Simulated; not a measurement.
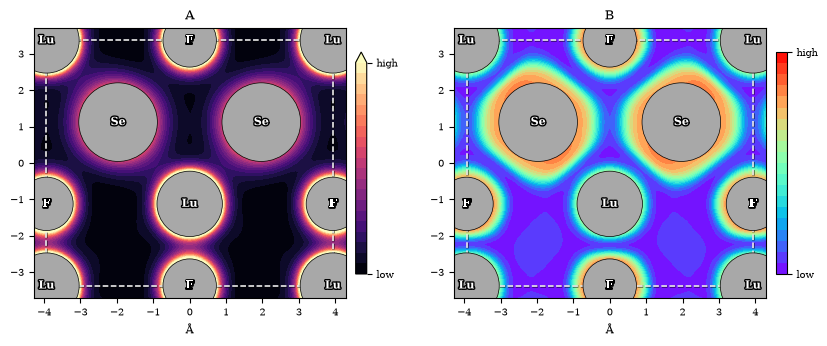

LuSeF: 2 fields on the (110) plane of the conventional cell, with unlabelled colour scales. Grey discs cover the atomic cores.

Space group P6₃/mmc; a cell that goes back to a database of computed crystals (as listed there, or changed since), not necessarily the ambient phase; started from the NaSnP-186 prototype, which need not be the ambient phase.

Computed with DFT, r2SCAN+rVV10, plane waves, PAW.

Q: The panels show electron localisation function and valence pseudo-density in some order. Assign them.

A: Panel A: valence pseudo-density. Panel B: electron localisation function. From the grid: Lu–F (2.25 Å): ρ at the midpoint is about 0.39 e/Å³; the ELF peaks at about 0.85 in the valence shell of F, 0.6 Å from its nucleus, and drops to about 0.05 between the two atoms: no localised pair shows between them. Lu–Se (2.99 Å): the density is about 0.22 e/Å³ at the midpoint; the ELF is about 0.40 at the midpoint.

Timing: the r2SCAN+rVV10 single point behind this (6 atoms in its input) took 79 s of wall time on 2 threads of Intel Xeon at 2.5 GHz (Skylake/Cascade Lake), with a peak memory of 0.94 GiB. The host was shared, and the program was a development build.
